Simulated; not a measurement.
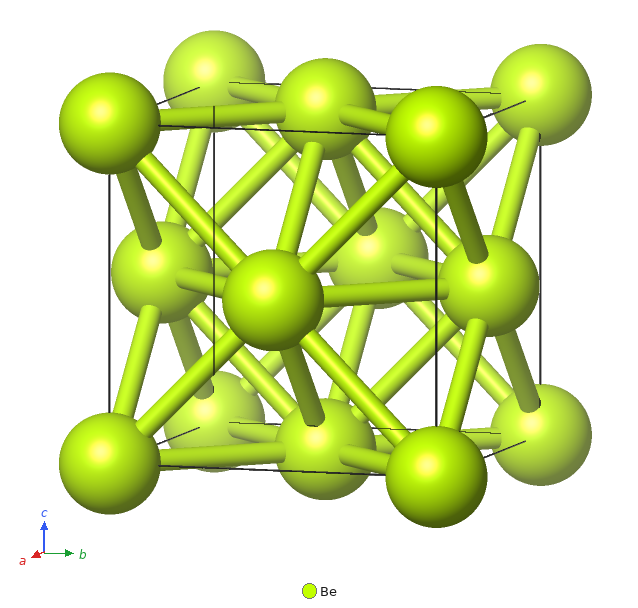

A ball-and-stick rendering, viewed slightly off an axis. The lines enclose the conventional unit cell; boundary atoms appear with their images.

Be, face-centred cubic (Cu type), space group Fm-3m (No. 225), a = 3.158 Å, b = 3.158 Å, c = 3.158 Å, α = 90.00°, β = 90.00°, γ = 90.00°. The structure comes from a structure type filled with this element by a generator (whether the element takes this form wasn't checked). The cell was then set to another volume. A calculation with the program used it as input.

This one geometry was computed with an electronic-structure code (DFT, plane waves, PAW) at three levels of theory: PBE, r2SCAN and PBE with spin-orbit coupling.

Q: How does the band gap change with the level of theory?

A: All levels give a metal.

Q: Collect the results in a table.

A:
| level | cutoff (eV) | k-mesh of the run's cell | gap (eV) | pressure (GPa) |
| --- | --- | --- | --- | --- |
| PBE | 420 | 22×22×22 | metal | 0.0 |
| r2SCAN | 500 | 22×22×22 | metal | 0.0 |
| PBE with spin-orbit coupling | 600 | 22×22×22 | metal | 0.0 |

Gaps are taken on the k-mesh, the band path or extra points of each run.

Wall times: PBE single point, 0.59 s on 2 threads; r2SCAN single point, 1.5 s on 2 threads; PBE single point with spin-orbit coupling, 1.6 s on 4 threads. The processor wasn't recorded. Each time covers all that its run computed. The program was a development build.
